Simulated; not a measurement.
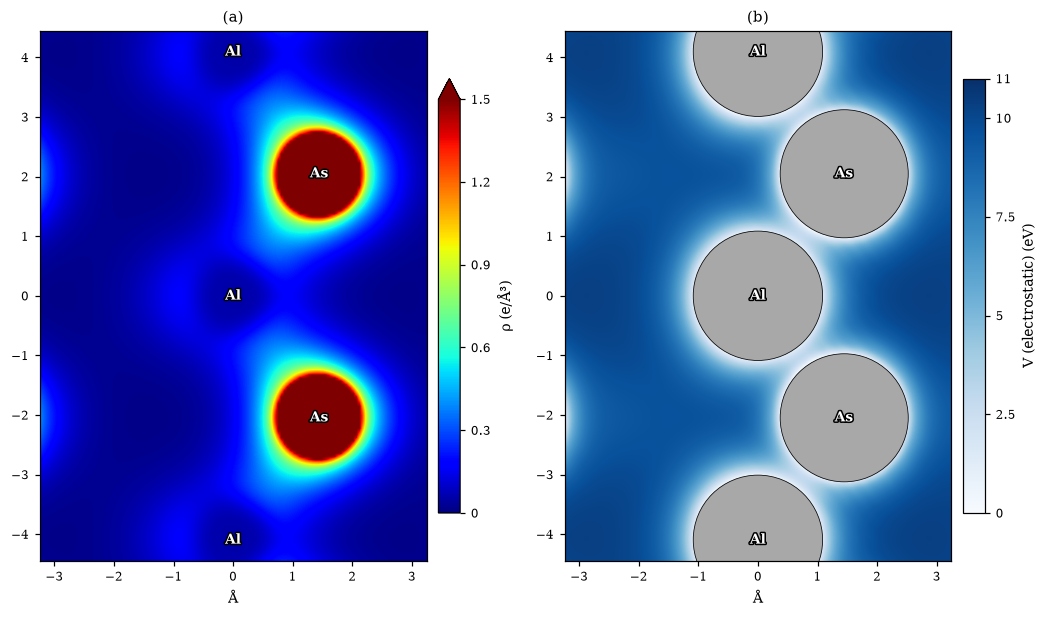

The picture shows: AlAs. (a) valence charge density (pseudo); (b) electrostatic potential (local pseudopotential plus Hartree) felt by an electron on the (011) plane of the conventional cell. Grey discs cover the atomic cores in the potential map.

Space group F-43m; started from the zincblende prototype, which need not be the ambient phase; changed on purpose from its base cell (hydrostatic strain +2.0%); computed pressure about −4 GPa in this cell.

These are results of an electronic-structure code, DFT, r2SCAN with spin-orbit coupling, plane waves, PAW, not measurements.

In a PAW calculation such maps are meaningful between the atoms, not at the nuclei.

```cif
data_structure
_symmetry_space_group_name_H-M 'P 1'
_symmetry_Int_Tables_number 1
_cell_length_a 5.7914
_cell_length_b 5.7914
_cell_length_c 5.7914
_cell_angle_alpha 90.000
_cell_angle_beta 90.000
_cell_angle_gamma 90.000
_cell_volume 194.25
loop_
_atom_site_label
_atom_site_type_symbol
_atom_site_fract_x
_atom_site_fract_y
_atom_site_fract_z
_atom_site_occupancy
Al1 Al 0.50000 0.50000 0.00000 1
Al2 Al 0.00000 0.50000 0.50000 1
Al3 Al 0.00000 0.00000 0.00000 1
Al4 Al 0.50000 0.00000 0.50000 1
As1 As 0.25000 0.75000 0.25000 1
As2 As 0.75000 0.75000 0.75000 1
As3 As 0.75000 0.25000 0.25000 1
As4 As 0.25000 0.25000 0.75000 1
```

**Describe what can be read from this map.**

Atoms in the plane: Al and As. Al–As (2.51 Å): the density is about 0.45 e/Å³ at the midpoint. Between the atoms the lowest density in this plane is 0.01 e/Å³. Outside the cores the potential energy rises away from the atoms and is highest about 2.5 Å from the nearest atoms; its zero is arbitrary.

**Metal or insulator at this level of theory?**

It is gapped, with a Kohn–Sham gap of 1.8 eV on the k-point mesh, an upper bound to the gap of this method.

The run behind this (2 atoms in its input) took 4.5 s (wall time) on one NVIDIA H100 GPU, with 2 threads of AMD EPYC 7R13 (Zen 3). The host was shared with other jobs. The program was a development build.
